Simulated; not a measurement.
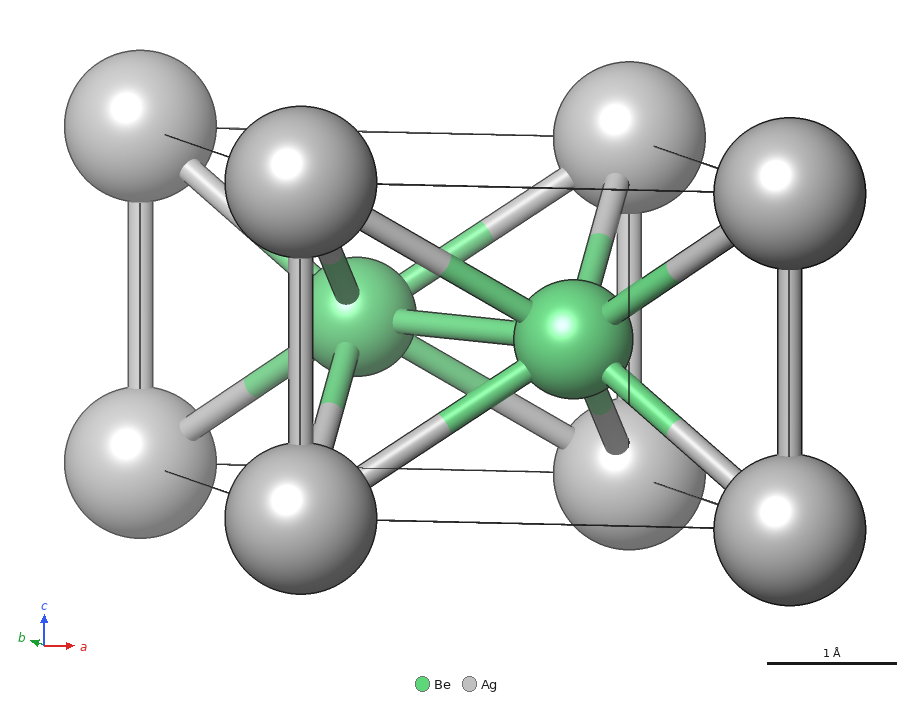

A ball-and-stick picture of a crystal structure, seen slightly off an axis. The box is the conventional unit cell; atoms on or close to its faces, edges and corners are drawn wherever they repeat. Cell: a = 3.89 Å, b = 3.89 Å, c = 2.64 Å, α = 90.00°, β = 90.00°, γ = 120.00°.

Starting structure: a structure type filled with these elements by a generator (whether the compound takes this form wasn't checked). Earlier steps of the study may have refined or changed the cell and positions. An electronic-structure calculation with the program was run on it.

**Explain the picture.**

It has the composition Be2Ag. Symmetry: P6/mmm (No. 191), primitive hexagonal lattice. Its structure type: AlB₂ type. In the cell are 2 Be, 1 Ag, which makes 1 formula unit. Each Be atom has six Ag and three Be (about 2.6 Å to Ag, 2.2 Å to Be) around it. Each Ag atom is coordinated by twelve Be and two Ag (about 2.6 Å to Be, 2.6 Å to Ag). The bonds build a three-dimensional framework.

Results below were computed with an electronic-structure code, DFT PBE, scalar-relativistic, plane waves, PAW; the settings were a plane-wave cutoff of 420 eV, a 15×15×18 k-point grid, Gaussian smearing of 0.1 eV, no spin polarisation.

**What does the calculation say: metal or gapped?**

A metal: bands cross the Fermi level.

**What net charge does each kind of atom have (Bader)?**

Be +0.61 e; Ag -1.23 e.

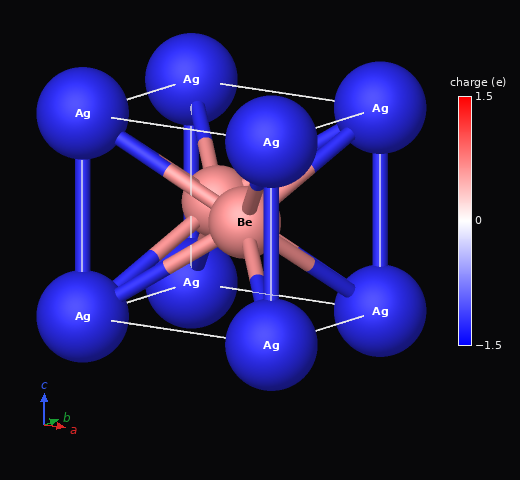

The atoms coloured by those charges. The run's cell of 3 atoms is drawn.

**Can this geometry be taken as optimised?**

Yes. All forces vanish to within 0.01 eV/Å. The pressure is 0.0 GPa, close to zero.

Cost: the PBE single point behind this (3 atoms in its input) took 35 s of wall time on one thread of Arm Neoverse V2, with a peak memory of 0.5 GiB. Launch command: `dft run input.yaml --threads 1 --pin off --max-ram 2048MiB --backend cpu --events-out ev --progress --plain --runs-dir out`. The host was shared with other jobs. The program was a development build.
